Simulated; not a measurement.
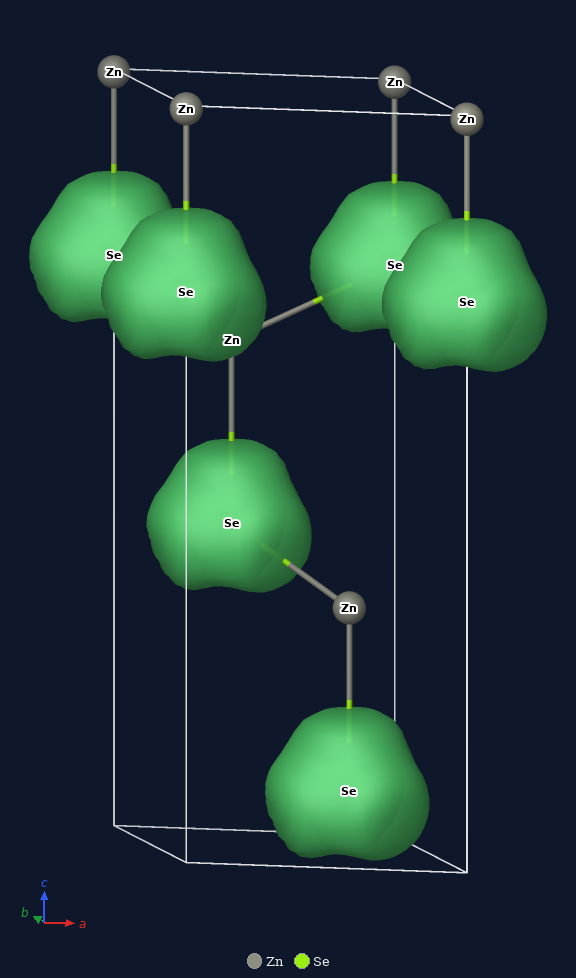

*ZnSe. Isosurface of the ELF at 0.75 (green), seen slightly off an axis. Only the valence region is drawn (cores and ρ < 0.01 e/Å³ removed). Sticks mark near contacts.*

Space group R3m; started from the zincblende prototype, which need not be the ambient phase; changed on purpose from its base cell (epitaxial 111 strain -4.0%); computed pressure about 6 GPa in this cell.

These are results of DFT, PBE, plane waves, PAW, not measurements.

Question: Describe the localisation domains.

Answer: The surface consists of three regions wrapped around Se (the valence shell of each), counted in one cell of 6 atoms. Any copies at cell faces, edges or corners count once. Profiles from the grid: Zn–Se (2.40 Å): the ELF is about 0.60 at the midpoint.

The PBE single point behind this (2 atoms in its input) took 2.3 s of wall time on 2 threads of AMD EPYC 7R13 (Zen 3), with a peak memory of 0.58 GiB. The host was shared, so the time is rough. The program was a development build.
